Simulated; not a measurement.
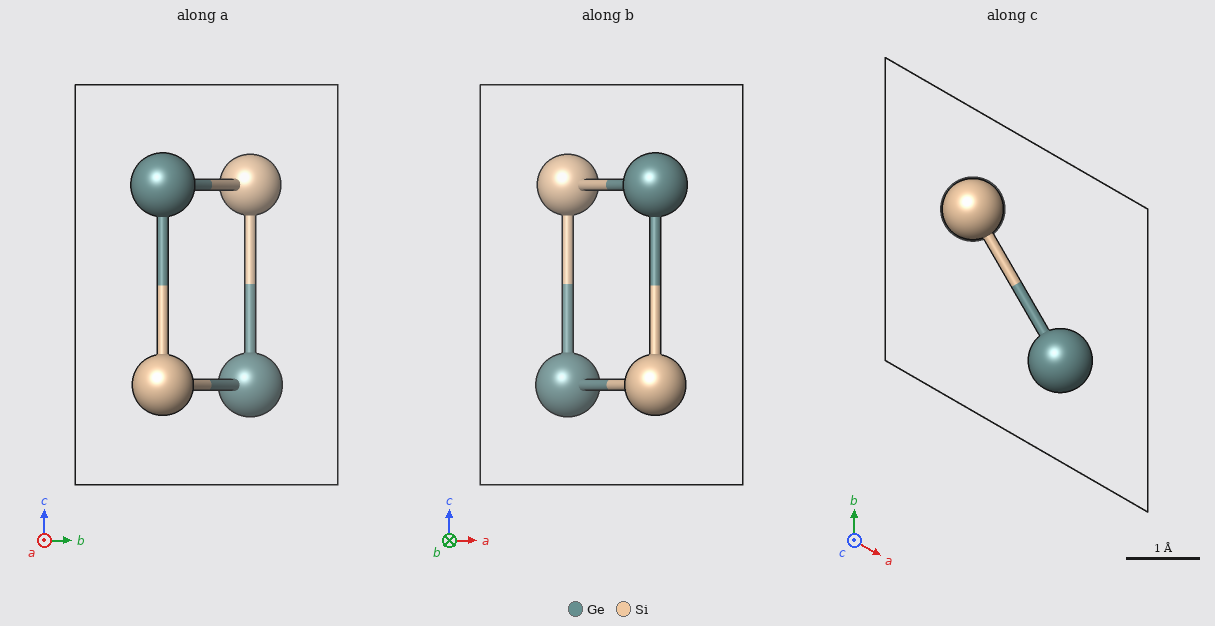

A ball-and-stick rendering, viewed along the a axis, along the b axis and along the c axis. One conventional unit cell is outlined, and atoms on its boundary appear in each equivalent place.

Lattice parameters: a = 4.1813 Å, b = 4.1813 Å, c = 5.5207 Å, α = 90.000°, β = 90.000°, γ = 120.000°.

Reconstruct the structure as a CIF in P1 with every atom of the cell.

Answer.
```cif
data_structure
_symmetry_space_group_name_H-M 'P 1'
_symmetry_Int_Tables_number 1
_cell_length_a 4.1813
_cell_length_b 4.1813
_cell_length_c 5.5207
_cell_angle_alpha 90.000
_cell_angle_beta 90.000
_cell_angle_gamma 120.000
_cell_volume 83.59
loop_
_atom_site_label
_atom_site_type_symbol
_atom_site_fract_x
_atom_site_fract_y
_atom_site_fract_z
_atom_site_occupancy
Ge1 Ge 0.3333 0.6667 0.2500 1
Ge2 Ge 0.6667 0.3333 0.7500 1
Si1 Si 0.6667 0.3333 0.2500 1
Si2 Si 0.3333 0.6667 0.7500 1
```

Starting structure: a structure type filled with these elements by a generator (whether the compound takes this form wasn't checked). Earlier steps of the study may have refined or changed the cell and positions. It was run through an electronic-structure code as a DFT input.

Run time: the PBE single point behind this (4 atoms in its input) needed 2 s of wall time on 4 threads of Arm Neoverse N1, with a peak memory of 0.39 GiB. The command was `dft run input.yaml --threads 4 --pin off --max-ram 3686MiB --backend cpu --events-out ev --progress --plain --runs-dir out`. The host was shared, and the program was a development build.
